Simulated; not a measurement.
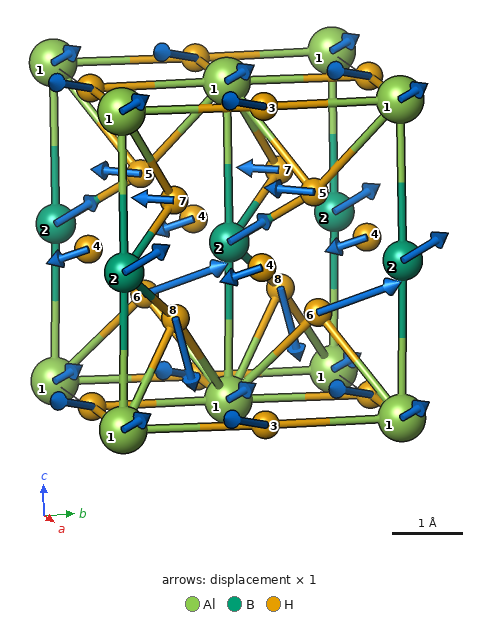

A relaxation of crystalline AlBH$_{6}$ (built on the AlSiNi6-123 type type). The starting structure is drawn; blue arrows show the displacements (the part carried along by the change of the cell is left out), at their true length.

Style: ball-and-stick. Shown: the larger cell on standard axes (2 times the calculation's cell), slightly off an axis.

Case: shaken.

Computed with an electronic-structure code, DFT, PBEsol, plane waves, PAW.

Input file:
```yaml
crystal:
  lattice:
    - [2.9476186976, 0.0110632877, 0.0200952028]
    - [0.0110632877, 2.9074955305, 0.0257992129]
    - [0.0321981266, 0.0413375437, 4.6486639594]
  atoms:
    - { symbol: Al, position: [-0.0107194147, -0.0072259929, -0.0067698441] }
    - { symbol: B, position: [0.0095336486, 0.0087701173, 0.496053713] }
    - { symbol: H, position: [0.5114503387, 0.5019031369, -0.0060233949] }
    - { symbol: H, position: [0.4996784838, 0.5083587674, 0.5001491898] }
    - { symbol: H, position: [0.4976756578, 0.0050834925, 0.3110010632] }
    - { symbol: H, position: [0.5088980132, -0.0090709654, 0.6900035821] }
    - { symbol: H, position: [0.0012906889, 0.5183701291, 0.3161756882] }
    - { symbol: H, position: [0.0015826737, 0.5125209629, 0.6877229661] }
kpoints:
  mp_grid: { grid: [6, 6, 4] }
hamiltonian:
  xc: pbesol
scf:
  occupations: { method: fermi_dirac, width: 0.05 }
relax:
  f_tol: 0.01
  cell: {}
  max_steps: 120
```

Run as
```bash
dft run input.yaml --threads 4 --pin off --max-ram 4608MiB --backend cpu --events-out ev --progress --plain --runs-dir out
```

**Which element moves most?**

Hydrogen: up to 1.50 Å, against 0.90 Å for boron.

**Describe the change and its energy.**

Over 34 accepted moves (36 points after the start) the energy falls by 6.209 eV per cell of the calculation. The largest force component goes from 0.21 to 0.0036 eV/Å. Pressure: −3.15 GPa at the start and 0.00 GPa at the end. At 2 points the geometry stayed and the basis and grid were re-selected for the new cell (energy shift of 0.115 eV per cell of the calculation at most each time). The atom that moves furthest relative to the cell is H6 (1.50 Å along [2 2 1]). By element the largest moves are H 1.50 Å, B 0.90 Å, Al 0.57 Å. The drawn cell changes as follows: a 4.156 → 4.914 Å (+18.2 %), b 4.125 → 4.925 Å (+19.4 %), c 4.649 → 4.897 Å (+5.3 %), α 89.8° → 84.8°, β 91.3° → 90.1°, γ 89.2° → 90.0°; the volume changes by +48.2 %. Near-neighbour distances that change, for instance: Al1–H3 2.036 → 3.950 Å, Al1–H6 2.067 → 3.647 Å, Al1–H5 2.056 → 3.331 Å, B2–H8 1.682 → 2.789 Å. New near contacts form, among them: B2–H4 (2.04 → 1.20 Å). Within 0.06 Å the space group is Cm at the start and Cm at the end; at a tighter tolerance it can be lower.

The PBEsol relaxation behind this (8 atoms in its input) needed 39 s on 4 threads of Arm Neoverse V1, with a peak memory of 0.41 GiB. The host was shared with other jobs. The program was a development build.
